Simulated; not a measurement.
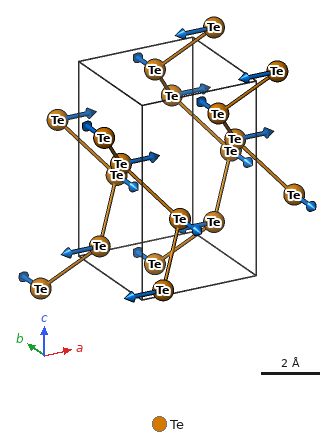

One vibrational mode of a crystal of Te (a generated structure) at the zone centre. The blue arrows give the relative displacements of the atoms. Style: ball-and-stick. Shown: the cell of the calculation, from a free direction.

Level of theory: DFT PBE, scalar-relativistic, plane waves, PAW. (plane-wave cutoff 420 eV; k-point mesh 8 × 8 × 6; occupations gaussian; smearing width 0.01 eV; no spin polarisation)

Frequencies are those without the non-analytic (LO–TO) term.

Give the symmetry, activity and frequency of this mode.

This is the A₂ mode at 48i cm⁻¹, the lowest optical level, infrared-active by symmetry. Atoms of one kind move against one another, with no net shift of their sublattice; the Te–Te bond lengths don't change to first order, so for these it is a bending, tilting or sliding motion. The frequency is imaginary, so the structure is unstable against this distortion. Freezing in the drawn pattern lowers the space group from P4₁22 to P4₁ (No. 76).

Cost: the PBE phonon run behind this took 51 min on one thread of Arm Neoverse V1, with a peak memory of 2 GiB. The command was `dft run input.yaml --threads 1 --pin off --max-ram 2560MiB --backend cpu --events-out ev --progress --plain --runs-dir out`. The host was shared, and the program was a development build.
